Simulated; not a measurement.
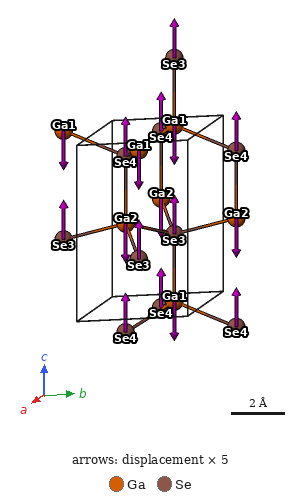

A relaxation of solid GaSe (built on the wurtzite_186 type). The starting structure is drawn; purple arrows show the displacements (the part carried along by the change of the cell is left out), 5 times their true length.

A ball-and-stick model of the cell of the calculation, seen slightly off an axis.

Case: wurtzite type (P6_3mc, No. 186).

Computed with an electronic-structure code, DFT r2SCAN, scalar-relativistic, plane waves, PAW.

Input
```yaml
crystal:
  lattice:
    - [4.3317654253, 0.0, 0.0]
    - [-2.1658827126, 3.7514189015, 0.0]
    - [0.0, 0.0, 6.9371729466]
  atoms:
    - { symbol: Ga, position: [0.3333333333, 0.6666666667, 0.0] }
    - { symbol: Ga, position: [0.6666666667, 0.3333333333, 0.5] }
    - { symbol: Se, position: [0.3333333333, 0.6666666667, 0.3821] }
    - { symbol: Se, position: [0.6666666667, 0.3333333333, 0.8821] }
basis:
  ecutwfc: 500
kpoints:
  mp_grid: { grid: [12, 12, 6] }
hamiltonian:
  xc: r2scan
scf:
  occupations: { method: gaussian, width: 0.1 }
output:
  forces: true
  stress: true
  eigenvalues: true
relax:
  adjacent_minimum: "off"
  f_tol: 0.01
  max_steps: 80
  cell: { stress_tol: 0.05 }
```

> Describe the change and its energy.

After 8 accepted moves (11 points after the start) the energy has fallen by 125 meV per atom. Largest force component: 0.043 eV/Å at the start, 0.0047 eV/Å at the end. Pressure: −0.51 GPa at the start and −0.02 GPa at the end. The line search rejected the trial steps at points 7, 9 of the run, counted from 0. At 1 point the geometry stayed and the basis and grid were re-selected for the new cell (energy shift of 0.1 meV per atom at most each time). The largest moves relative to the cell, 0.32 Å, are those of Ga1, Ga2, Se3 and Se4. Se3 goes along +c. By element the largest moves are Se 0.32 Å, Ga 0.32 Å. The volume changes by −12.3 %, with a = b 4.332 → 4.614 Å (+6.5 %), c 6.937 → 5.364 Å (−22.7 %). Among the contacts that change: Ga1–Se3 4.286 → 2.684 Å, Ga1–Se4 2.631 → 2.664 Å, Ga1–Se3 (another image) 2.651 → 2.680 Å. New bonds form: Ga1–Se3 (4.29 → 2.68 Å), Ga2–Se4 (4.29 → 2.68 Å). Bond angles that change, for instance: Ga1–Se3–Ga2 108.1° → 90.0°, Se3–Ga1–Se4 108.1° → 90.0°, Ga2–Se3–Ga2 110.8° → 120.0°. The space group (tolerance 0.01 Å) goes from P6_3mc (No. 186) to P6_3/mmc (No. 194).

Cost: the r2SCAN cell relaxation behind this (4 atoms in its input) needed 6.7 min (wall time) on one thread (processor not recorded). The program was a development build.
